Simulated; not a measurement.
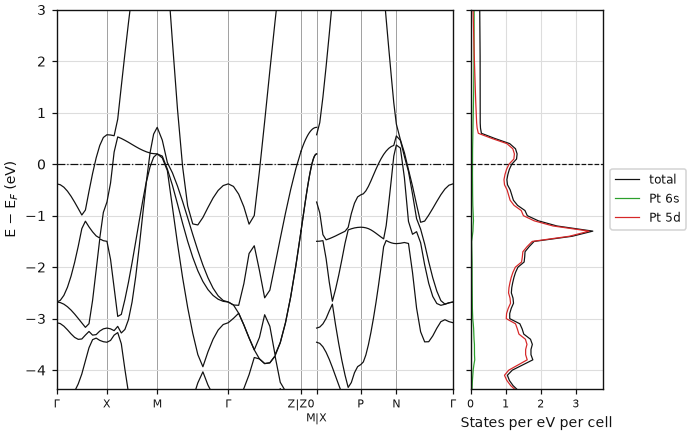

What does this figure show?

Band structure and density of states of Pt, space group I4/mmm (No. 139), 1 atom in the cell. DFT PBE, scalar-relativistic, plane waves, PAW, no spin polarisation, 26×26×26 k mesh, Gaussian smearing of 0.1 eV. Energies are counted from the Fermi level. The partial curves are projected on Löwdin-orthogonalised atomic shells.

A metal: 4 bands cross the Fermi level along this path. Bands cross the Fermi level on Γ–X, X–M, M–Γ, Γ–Z, Z0–M, P–N and N–Γ, and not on X–P. The density of states at the Fermi level is about 1.2 per eV and cell (mean within 0.25 eV). By projected weight, the states within 0.3 eV of the Fermi level are Pt 5d almost alone.

The structure is an invented one, so it need not be a known or stable phase. Spin-orbit coupling is left out, which matters for Pt.

Run time: the PBE single point behind this took 84 s of wall time on one thread of Arm Neoverse N1, with a peak memory of 0.63 GiB. The host was shared, so the time is rough. The program was a development build.
